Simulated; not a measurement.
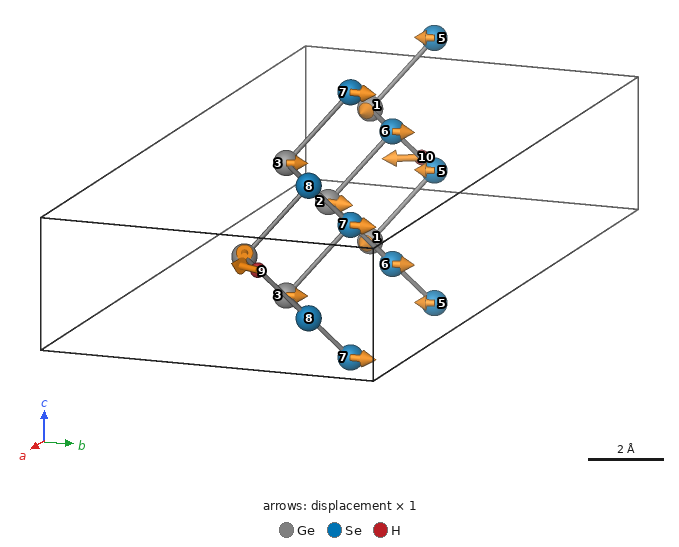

A relaxation of a wire of composition Ge2HSe2. The starting structure is drawn; orange arrows show the displacements (the part carried along by the change of the cell is left out), at their true length.

Style: ball-and-stick. Shown: the cell of the calculation, with the vacuum cut short, slightly off an axis.

Case: zigzag ribbon, 4 formula units a period, edges capped with H, edge spins opposed.

These are results of an electronic-structure code, DFT PBE, scalar-relativistic, plane waves, PAW, not measurements. Settings: plane-wave cutoff 420 eV; k-point mesh 1 × 1 × 15; occupations gaussian; smearing width 0.05 eV; collinear spin; cell relaxed at fixed a, b, alpha, beta, gamma; force threshold 0.02 eV/Å; at most 45 steps.

**Which element moves most?**

Hydrogen: up to 1.09 Å, against 0.80 Å for germanium.

**What happened in the run?**

The energy falls by 0.211 eV per cell of the calculation in 19 accepted moves (22 points after the start). The largest force component goes from 0.88 to 0.0099 eV/Å. The line search rejected the trial steps at points 18, 20 of the run, counted from 0. At 1 point the geometry stayed and the basis and grid were re-selected for the new cell (energy shift of 1.1 meV per cell of the calculation at most each time). The atom that moves furthest relative to the centre of the atoms is an H atom (1.09 Å). Largest moves by element: H 1.09 Å, Ge 0.80 Å, Se 0.75 Å. Along the periodic axis the drawn cell goes c 3.669 → 3.749 Å (+2.2 %). Among the contacts that change: Ge–Se 2.563 → 2.470 Å, Ge–Se 2.563 → 2.494 Å, Ge–Se 2.563 → 2.632 Å, Ge–H 1.540 → 1.599 Å. Among the angles between lasting bonds that change: Ge–Se–Ge 91.4° → 81.4°, Ge–Se–Ge 91.4° → 85.3°, Se–Ge–Se 91.4° → 96.3°. The program noted that the starting moments weren't kept.

The PBE cell relaxation behind this (10 atoms in its input) took 19 min (wall time) on 4 threads of Intel Xeon Platinum 8375C (Ice Lake), with a peak memory of 2.4 GiB. The command was `dft run input.yaml --threads 4 --pin off --max-ram 11264MiB --backend cpu --events-out ev --progress --plain --runs-dir out`. The host was shared, and the program was a development build.
